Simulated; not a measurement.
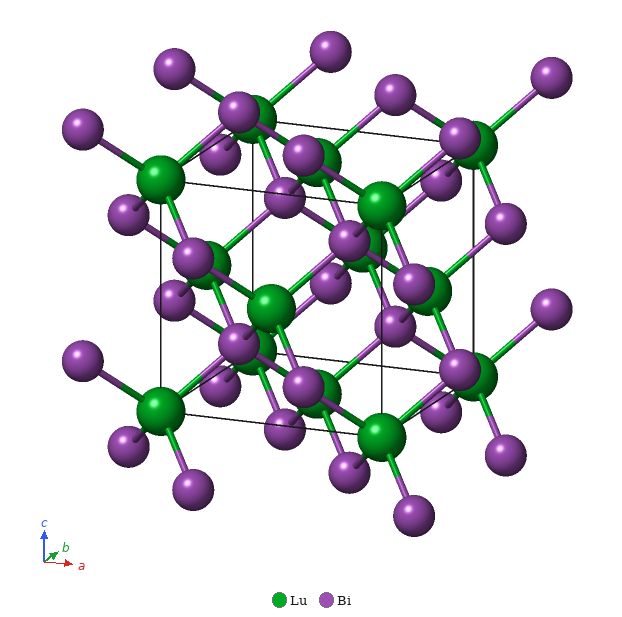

Ball-and-stick drawing of the structure, looking slightly off an axis. Thin lines show the drawn cell (a repeat of the simulation cell), with boundary atoms drawn in all their periodic places. Outside the box, the atoms bonded to those within are drawn.

LuBi, a = 6.925 Å, b = 6.925 Å, c = 6.925 Å, α = 90.00°, β = 90.00°, γ = 91.01°. Strictly the space group is Imm2 (No. 44, within 0.01 Å). It is a distorted form of a face-centred cubic structure, space group F-43m (No. 216) within 0.25 Å: zinc blende (sphalerite type). Origin of the cell: a structure type filled with these elements by a generator (whether the compound takes this form wasn't checked). The cell was then strained or its atoms displaced on purpose. It was run through an electronic-structure code as a DFT input.

This one geometry was computed with an electronic-structure code (DFT, plane waves, PAW) at three levels of theory: HSE06, PBE and r2SCAN. It was relaxed with r2SCAN and then strained.

> How does the band gap change with the level of theory?

PBE: a gap of 1.43 eV, direct; r2SCAN: a gap of 1.75 eV, direct; HSE06: a gap of 2.07 eV, direct.

> Collect the results in a table.

| level | cutoff (eV) | k-mesh of the run's cell | gap (eV) | pressure (GPa) |
| --- | --- | --- | --- | --- |
| HSE06 | 420 | 4×4×4 | 2.07 | 0.6 |
| PBE | 420 | 6×6×6 | 1.43 | 0.9 |
| r2SCAN | 500 | 6×6×6 | 1.75 | 0.0 |

Gaps are taken on the k-mesh or band path of each run.

Wall-clock times with 2 atoms in the input: PBE single point, 6.7 s; r2SCAN single point, 13 s; HSE06 single point, 1.9 min. They ran on 4 threads (processor not recorded). Launch command: `dft run input.yaml --threads 4 --pin off --max-ram 3686MiB --backend cpu --events-out ev --progress --plain --runs-dir out`. Each time covers all that its run computed. The program was a development build.
